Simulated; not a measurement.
System: In, space group Fm-3m (No. 225).

Structure:
```
In
1.0
     0.00000    2.43229    2.43229
     2.43229    0.00000    2.43229
     2.43229    2.43229    0.00000
In
1
Direct
  0.00000 0.00000 0.00000
```

How it was computed, with an electronic-structure code: plane-wave DFT, scalar-relativistic PAW made under PBE with cores redone for the functional, no dispersion; the given relaxed cell is scaled uniformly, energy at zero smearing counts from the unscaled cell, pressure at the given Fermi-Dirac smearing is positive in compression. Level: RPBE, no spin polarisation.

wave cutoff 420 eV; smearing width 0.1 eV; k mesh 13×13×13.

V(given) is 28.78 Å³/atom.

What does the calculation give for the energy change per atom against V/V(given)? The V/V(given) takes the values 0.88, 0.92, 0.96, 1.00, 1.04, 1.08, 1.12.

A third-order Birch–Murnaghan fit gives V0 = 28.73 Å³/atom, B0 = 30.6 GPa and B′ = 5.3. The energy change per atom is 50.45 meV at V/V(given) 0.88 and 31.95 meV at 1.12; the lowest computed point is at V/V(given) 1.00 (0.00 meV).

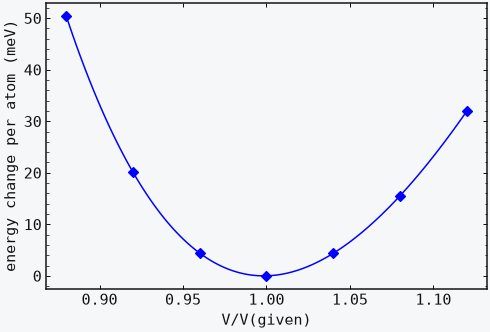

Timing: 7 timed runs behind this (RPBE equation of state) took 0.67 to 0.96 s of wall time each (median 0.91 s), on 2 threads of Arm Neoverse V2. Launch command: `dft run input.yaml --threads 2 --pin off --max-ram 5120MiB --backend cpu --events-out ev --progress --plain --runs-dir out`. The hosts were shared, and the program was a development build.
